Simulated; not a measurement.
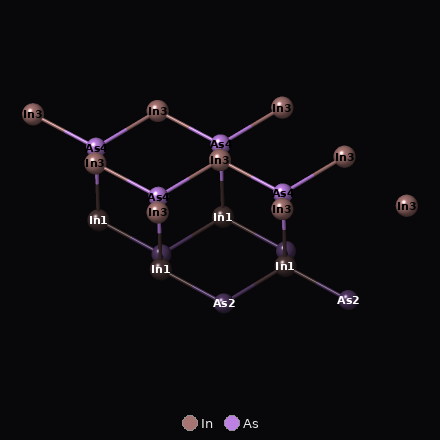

The system is a bilayer of two InAs sheets of the honeycomb type (4 atoms in the cell); the picture shows the structure at the first grid point; the lower layer is drawn fainter. The upper layer of a bilayer is slid over the lower one; relaxed at each slide: the heights of all atoms; the origin of the map has As4 above In1. Places are given modulo a cell vector. The map is drawn in real space over the plane of the slide. The scan uses a 6 × 6 grid; 10 points were computed and 26 follow by symmetry. Energies are in meV/Å², from the lowest grid point. The relaxed layer distance jumps between some neighbouring points. These are results of DFT PBE+D3(BJ), scalar-relativistic, plane waves, PAW, not measurements. Settings: cutoff 420 eV, k-mesh 6×6×1, gaussian smearing 0.05 eV, no spin polarisation.

Its coordinates:

```xyz
4
Lattice="4.3354 0.0000 0.0000 -2.1677 3.7545 0.0000 0.0000 0.0000 18.8391" Properties=species:S:1:pos:R:3 pbc="T T T"
In    0.0000    2.5030    5.2431
As    2.1677    1.2515    4.5000
In   -2.1677    3.7545    8.8186
As    0.0000    2.5030    8.1038
```

Range: slide of the upper layer along the first cell vector from 0.000 to 0.833; slide of the upper layer along the second cell vector from 0.000 to 0.833.

Question: What will the energy surface look like?

Answer: The lowest grid point is at (0/6, 0/6) of the cell vectors. The highest grid point, (2/6, 4/6) of the cell vectors, lies 24.9 meV/Å² above the lowest. Facing atoms of the upper layer at the lowest point: As above In; at the highest: As above As of a deeper plane, the In behind them above In. The relaxed distance between the facing planes is 2.86 Å at the lowest and 3.68 Å at the highest point.

```
second ↓, first →   0/6   1/6   2/6   3/6   4/6   5/6
              5/6   2.3   8.5  15.3  15.3   8.5   2.3
              4/6  10.7  15.3  24.9  15.3  10.7   6.9
              3/6  18.7  15.3  15.3  18.7  13.4  13.4
              2/6  10.7   8.5  10.7  13.4  13.6  13.4
              1/6   2.3   2.3   6.9  13.4  13.4   6.9
              0/6   0.0   2.3  10.7  18.7  10.7   2.3
```

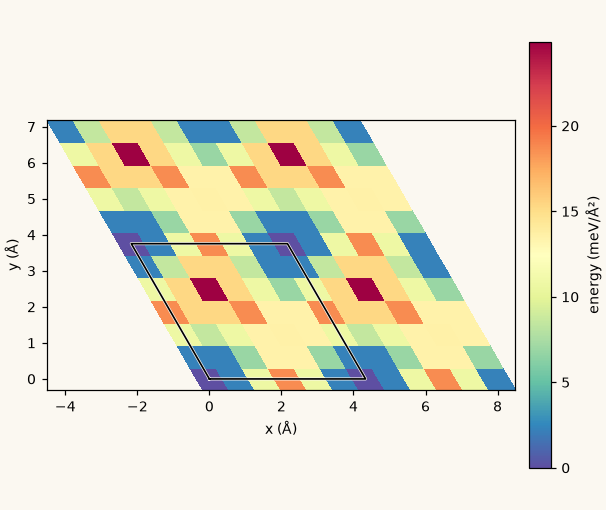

Drawn: one coloured cell a grid point, the outline of one cell of the 2 × 2 shown.

Each point was launched as `dft run input.yaml --threads 1 --pin off --max-ram 3072MiB --backend cpu --events-out ev --progress --plain --runs-dir out`. The whole map (10 points run) took 29 min on 1 thread of Arm Neoverse N1, on a shared host.

PAW datasets: the set soft_1.
